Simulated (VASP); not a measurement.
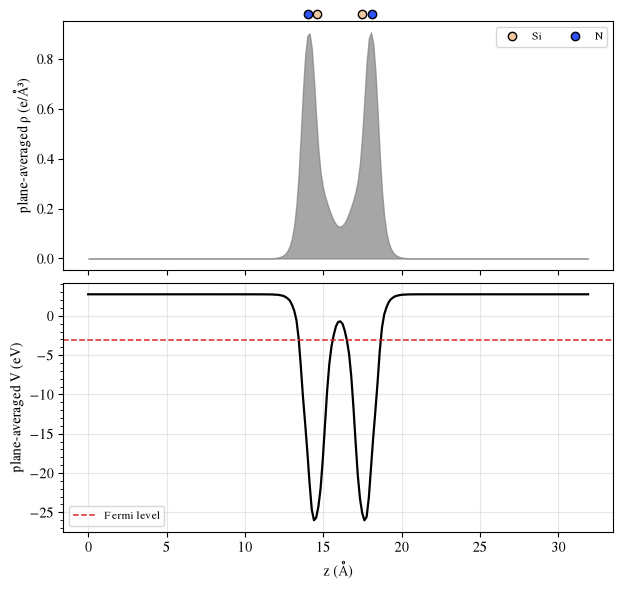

SiN. Plane average of the electrostatic potential energy of an electron and of the valence pseudo-density across the slab. Circles mark the heights of the atoms.

The calculation used Kohn-Sham DFT of a periodic cell, PBE, VASP PAW PBE potentials, recommended (VASP 6.6.1).

Core electrons are frozen (PAW), and the valence fields are smoothed inside the atomic spheres.

```yaml
crystal:
  lattice:
    - [2.84574, 0.00000, 0.00000]
    - [-1.42287, 2.46448, 0.00000]
    - [0.00000, 0.00000, 32.04359]
  atoms:
    - { symbol: Si, position: [0.33333, 0.66667, 0.22071] }
    - { symbol: Si, position: [0.66667, 0.33333, 0.30981] }
    - { symbol: N, position: [0.66667, 0.33333, 0.20137] }
    - { symbol: N, position: [0.33333, 0.66667, 0.32916] }
```

> How far above the Fermi level of the calculation is the vacuum level?

5.8 eV.

> How thick is the slab, and how wide the vacuum?

The outermost nuclei are 4.1 Å apart, in 4 atomic planes; the rest of the cell's height, 27.9 Å, is vacuum.

Timing: the PBE single point behind this (4 atoms in its input) took 5.2 min of wall time on one MPI rank of Intel Xeon Platinum 8259CL (Skylake/Cascade Lake). The command was `mpirun -np 1 vasp_std > vasp.out`. The host was shared with other jobs.
